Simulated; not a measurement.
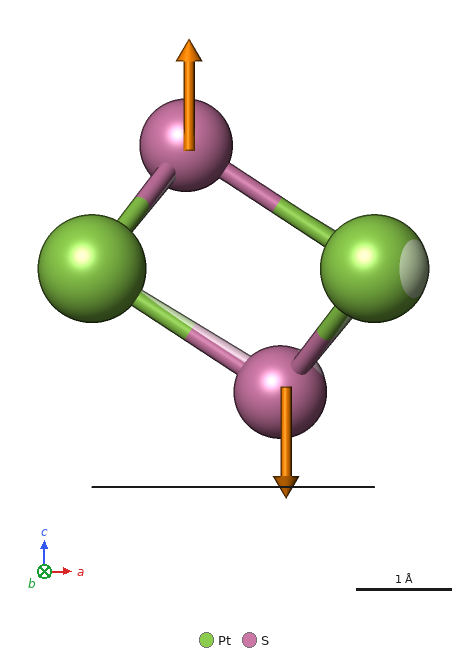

A slab of composition PtS2 at its r2SCAN-relaxed geometry, drawn pale, and a changed version of it, drawn solid. The orange arrows show how the atoms are displaced (without the part that the change of the cell carries along), magnified 20 times. A ball-and-stick model of the 1 × 2 repeat of the cell, outlined in the plane, without the vacuum, seen along the b axis.

Computed with an electronic-structure code, DFT, PBE, plane waves, PAW. (plane-wave cutoff 420 eV; k-point mesh 12 × 12 × 1; occupations fermi dirac; smearing width 0.02 eV; no spin polarisation)

### What was done to the structure, and with what result?

The cell is strained by 0.0 % along the normal (+c) and −3.0 % across it (volume −5.9 %). The atoms were relaxed with r2SCAN under that strain, and this is a single point on that geometry. Energy change: +40.1 meV per atom. The largest forces, 0.17 eV/Å, act on 2 S atoms of the calculation's cell. The forces point along the displacements, not back (cosine 1.00). The band gap: 1.81 eV before, 1.79 eV after. Among the bonded contacts that change: Pt–S 2.389 → 2.369 Å. The space group stays P-3m1 (No. 164).

Of two timed runs behind this (PBE single point; inputs of 3 atoms), the shorter needed 3.5 s of wall time and the longer 4.2 s, on 2 threads of AMD EPYC 7R13 (Zen 3). Launch command: `dft run input.yaml --threads 2 --pin off --max-ram 20275MiB --backend cpu --events-out ev --progress --plain --runs-dir out`. The hosts were shared, and the program was a development build.
